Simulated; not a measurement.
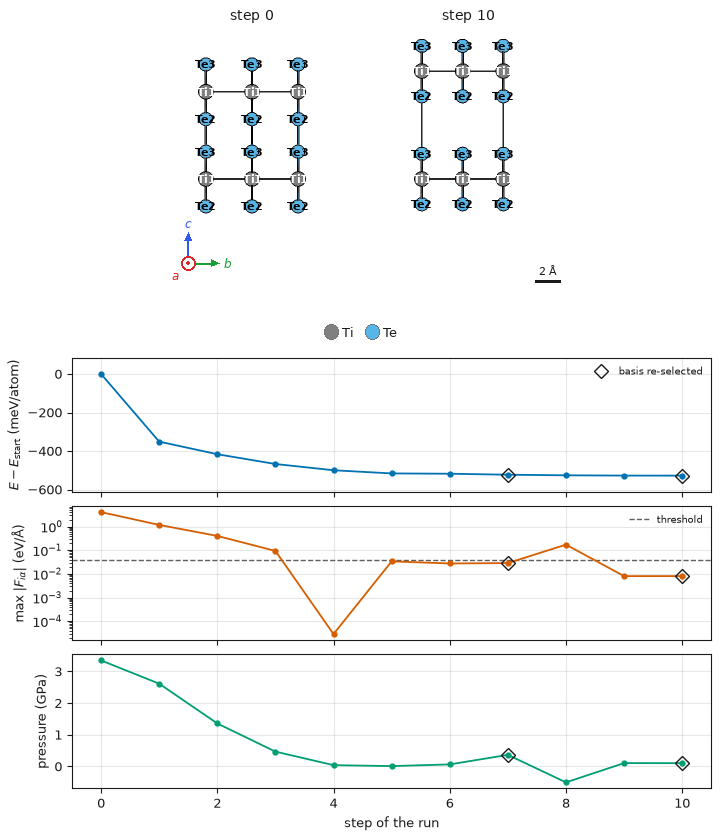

First and last geometry of a relaxation of a crystal of TiTe₂ (a generated structure, set up in Cmmm) (coarse preliminary run), with the history of the run. Style: ball-and-stick. Shown: the conventional cell (2 times the calculation's cell), along the a axis. Lengths and directions refer to the drawn axes.

Theory: DFT PBE, scalar-relativistic, plane waves, PAW. Set-up: plane-wave cutoff 420 eV; k-point mesh 6 × 6 × 4; occupations gaussian; smearing width 0.1 eV; no spin polarisation; cell and atoms relaxed; force threshold 0.04 eV/Å; at most 70 steps.

### Read the history and describe the run.

It converged. The energy falls by 528 meV per atom in 8 accepted moves (10 points after the start). Largest force component: 4.1 eV/Å at the start, 0.0082 eV/Å at the end. Pressure: 3.35 GPa at the start and 0.10 GPa at the end. The SCF was repeated twice at an unchanged geometry on a basis and grid sized afresh for the cell, which shifted the energy by 5.2 meV per atom at most. The largest moves relative to the cell, 0.70 Å, are those of Te2 and Te3. Te2 goes along +c. Ti stays in place. Cell: a 3.396 → 3.459 Å (+1.9 %), b 7.526 → 6.644 Å (−11.7 %), c 7.117 → 8.804 Å (+23.7 %). Volume +11.2 %. Some distances before and after: Te2–Te3 2.660 → 4.691 Å, Ti1–Te2 2.801 → 2.687 Å. Near contacts open: Te2–Te3 (2.66 → 4.69 Å). Among the angles between lasting bonds that change: Te2–Ti1–Te2 74.6° → 80.1°, Ti1–Te3–Ti1 74.6° → 80.1°, Te2–Ti1–Te3 105.4° → 99.9°. The space group stays Cmmm (No. 65).

Cost: the PBE cell relaxation behind this (3 atoms in its input) took 49 s of wall time on one thread of Intel Xeon 6975P-C (Granite Rapids), with a peak memory of 0.46 GiB. The command was `dft run input.yaml --threads 1 --pin off --max-ram 2560MiB --backend cpu --events-out ev --progress --plain --runs-dir out`. The host was shared with other jobs. The program was a development build.
